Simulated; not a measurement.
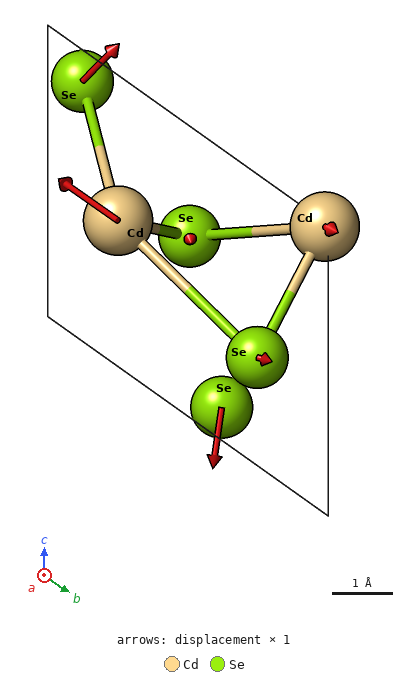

This is a relaxation of a crystal of CdSe₂ (built on the SiO2-122 type type). The starting structure is drawn; red arrows show the displacements (the part carried along by the change of the cell is left out), at their true length.

Style: ball-and-stick. Shown: the cell of the calculation, along the a axis.

Case: shaken.

Method: DFT, PBEsol, plane waves, PAW.

The input:
```yaml
crystal:
  lattice:
    - [-2.9178122025, 2.9132253084, 4.1167823758]
    - [2.9196260013, -2.8649576376, 4.0849318956]
    - [2.8351048772, 2.7822503123, -4.0836882886]
  atoms:
    - { symbol: Cd, position: [-0.011089949, -0.0125218786, -0.0151732885] }
    - { symbol: Cd, position: [0.7528187342, 0.2504425407, 0.5007577033] }
    - { symbol: Se, position: [0.3754363745, 0.5056724282, 0.6219261881] }
    - { symbol: Se, position: [1.2409352297, 0.6200547003, 1.1134919422] }
    - { symbol: Se, position: [0.504243512, 0.123257983, -0.1078733824] }
    - { symbol: Se, position: [0.87295443, -0.2531811703, 0.3711758592] }
kpoints:
  mp_grid: { grid: [4, 4, 4] }
hamiltonian:
  xc: pbesol
scf:
  occupations: { method: fermi_dirac, width: 0.05 }
relax:
  f_tol: 0.01
  cell: {}
  max_steps: 120
```

Command:
```bash
dft run input.yaml --threads 2 --pin off --max-ram 2211MiB --backend cpu --events-out ev --progress --plain --runs-dir out
```

> Atoms of which element are displaced furthest, and by how much?

Cadmium: up to 1.76 Å, against 1.07 Å for selenium.

> Describe the change and its energy.

The atom that moves furthest relative to the cell is Cd2 (1.76 Å along [−1 −1 0]). By element the largest moves are Cd 1.76 Å, Se 1.07 Å. The drawn cell changes as follows: a 5.827 → 6.064 Å (+4.1 %), b 5.781 → 6.067 Å (+5.0 %), c 5.697 → 6.067 Å (+6.5 %), α 119.8° → 133.5°, β 120.8° → 105.4°, γ 90.1° → 92.6°; the volume changes by +9.8 %. Near-neighbour distances that change, for instance: Cd2–Se6 3.449 → 5.534 Å, Se4–Se5 3.269 → 4.967 Å, Se3–Se4 3.004 → 4.396 Å, Se5–Se6 3.076 → 4.390 Å. Near contacts open: Cd2–Se4 (2.69 → 3.76 Å), Cd2–Se5 (2.64 → 3.76 Å). Among the angles between lasting bonds that change: Se5–Cd1–Se6 102.0° → 93.2°, Cd1–Se6–Cd2 78.0° → 86.8°, Cd1–Se3–Cd2 78.7° → 86.8°. The space group (tolerance 0.01 Å) goes from P1 (No. 1) to C2/c (No. 15). The energy falls by 1.661 eV per cell of the calculation in 22 accepted moves (27 points after the start). The largest force component goes from 0.2 to 0.0051 eV/Å. Pressure: −1.91 GPa at the start and 0.00 GPa at the end. The line search rejected the trial steps at points 12, 14, 16 of the run, counted from 0. At 2 points the geometry stayed and the basis and grid were re-selected for the new cell (energy shift of 87.4 meV per cell of the calculation at most each time).

Run time: the PBEsol relaxation behind this (6 atoms in its input) needed 11 min (wall time) on 2 threads of Intel Xeon at 2.5 GHz (Skylake/Cascade Lake), with a peak memory of 0.6 GiB. The host was shared, and the program was a development build.
